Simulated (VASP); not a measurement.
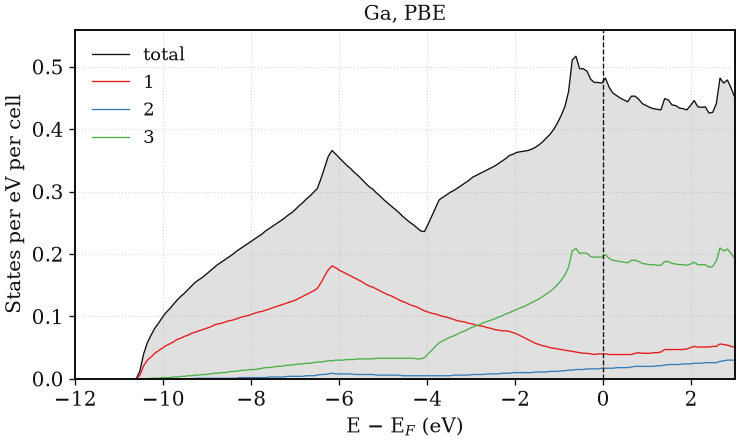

Density of states. Energies are counted from the Fermi level. The partial curves are projected inside the PAW spheres; the rest of the total lies in parts that aren't drawn and between the spheres.

The material is simple cubic Ga, space group Pm-3m, 1 atom in the cell; cubic a = 2.717 Å.

Level of theory: PBE, VASP PAW PBE potentials, release 64 (Ga_d), no spin polarisation, no spin-orbit coupling, 16×16×16 k mesh in the self-consistent step, 520 eV cutoff, Fermi-Dirac smearing of 0.08 eV; code VASP 6.6.1.

The numbered curves are projections. Which is which? The candidates: Ga d, Ga p, Ga s.

Answer. 1 is Ga s; 2 is Ga d; 3 is Ga p.

What is the density of states at the Fermi level?

Answer. It is a metal. The density of states at the Fermi level is about 0.47 per eV and cell (mean within 0.25 eV).

The density of states was taken on a 24×24×24 mesh with the tetrahedron method. This isn't the form of Ga at room conditions, which is orthorhombic.

The VASP run behind this took 39 s (wall time) on one MPI rank of Intel Xeon Platinum 8488C (Sapphire Rapids). Command: `mpirun -np 1 vasp_std > vasp.out`. The host was shared with other jobs, which can slow a run.
